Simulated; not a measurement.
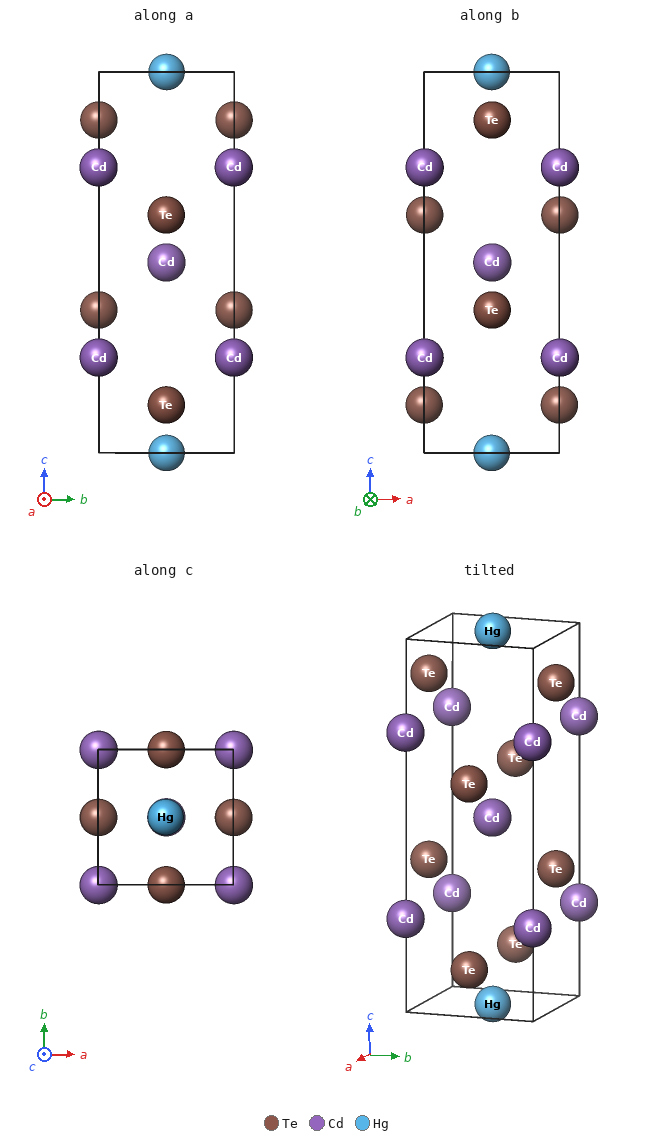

Spheres-only drawing of the structure, looking along the a axis, along the b axis, along the c axis and slightly off an axis. Lines trace the edges of the unit cell.

Lattice parameters: a = 4.6931 Å, b = 4.6933 Å, c = 13.2230 Å, α = 90.007°, β = 89.998°, γ = 90.014°.

### Convert the drawing into a CIF in P1 with every atom of the cell, with free fractional coordinates to two decimals.

```cif
data_structure
_symmetry_space_group_name_H-M 'P 1'
_symmetry_Int_Tables_number 1
_cell_length_a 4.6931
_cell_length_b 4.6933
_cell_length_c 13.2230
_cell_angle_alpha 90.007
_cell_angle_beta 89.998
_cell_angle_gamma 90.014
_cell_volume 291.25
loop_
_atom_site_label
_atom_site_type_symbol
_atom_site_fract_x
_atom_site_fract_y
_atom_site_fract_z
_atom_site_occupancy
Te1 Te 0.00 0.50 0.13 1
Cd1 Cd 0.00 0.00 0.75 1
Cd2 Cd 0.00 0.00 0.25 1
Cd3 Cd 0.51 0.50 0.50 1
Hg1 Hg 0.50 0.50 0.00 1
Te2 Te 0.00 0.50 0.62 1
Te3 Te 0.50 0.00 0.87 1
Te4 Te 0.50 0.00 0.38 1
```

Source of the structure: a structure type filled with these elements by a generator (whether the compound takes this form wasn't checked). The picture shows the end point of a geometry optimisation with DFT PBE, scalar-relativistic, plane waves, PAW.

Time and hardware: a run of the PBE cell relaxation behind this (8 atoms in its input) needed 78 s (wall time) on 4 threads of Intel Xeon 6975P-C (Granite Rapids), with a peak memory of 1.4 GiB. The command was `dft run input.yaml --threads 4 --pin off --max-ram 8192MiB --backend cpu --events-out ev --progress --plain --runs-dir out`. The host was shared, and the program was a development build.
